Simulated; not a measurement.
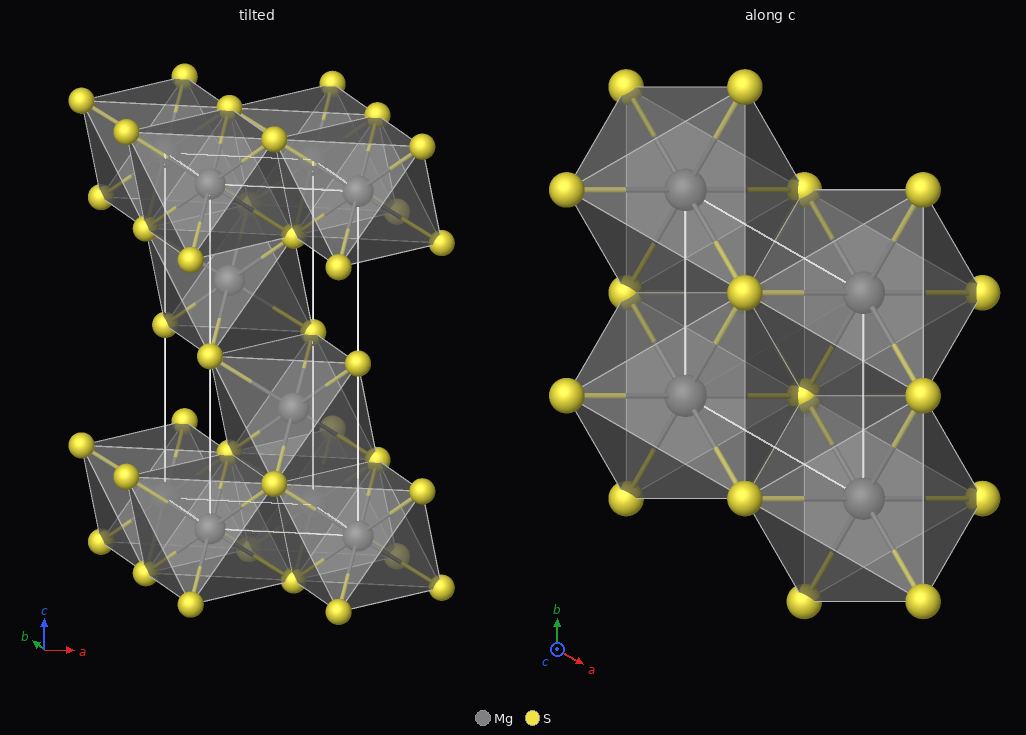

Polyhedral drawing of the structure, looking slightly off an axis and along the c axis. Atoms at the boundary of the conventional unit cell (the box) are drawn once for each face, edge or corner they touch. Some atoms of the next cells are drawn as well.

MgS, space group R-3m (No. 166), a = 3.679 Å, b = 3.679 Å, c = 8.562 Å, α = 90.00°, β = 90.00°, γ = 120.00°. Its origin is a structure type filled with these elements by a generator (whether the compound takes this form wasn't checked). The cell was then strained or its atoms displaced on purpose. The program was used for an electronic-structure calculation on it.

This one geometry was computed with an electronic-structure code (DFT, plane waves, PAW) at three levels of theory: r2SCAN, HSE06 and PBE. It was relaxed with r2SCAN and then strained.

> Which level gives the highest pressure at this volume, and what does that say about its equilibrium volume?

Highest: PBE (5.6 GPa), which points to the largest equilibrium volume. Lowest, with the smallest volume: r2SCAN (4.5 GPa) and HSE06 (4.1 GPa). Levels within 0.5 GPa of each other can't be told apart.

> How does the band gap change with the level of theory?

PBE: a gap of 2.53 eV, indirect; r2SCAN: a gap of 3.18 eV, indirect; HSE06: a gap of 3.54 eV, indirect.

> Collect the results in a table.

| level | cutoff (eV) | k-mesh of the run's cell | gap (eV) | pressure (GPa) |
| --- | --- | --- | --- | --- |
| r2SCAN | 500 | 8×8×8 | 3.18 | 4.5 |
| HSE06 | 420 | 6×6×6 | 3.54 | 4.1 |
| PBE | 420 | 8×8×8 | 2.53 | 5.6 |

Gaps are taken on the k-mesh, the band path or extra points of each run.

Wall-clock times with 2 atoms in the input: PBE single point, 0.67 s; r2SCAN single point, 1.5 s; HSE06 single point, 14 s. They ran on 4 threads (processor not recorded). The times give a sense of scale, and aren't a controlled comparison. The program was a development build.
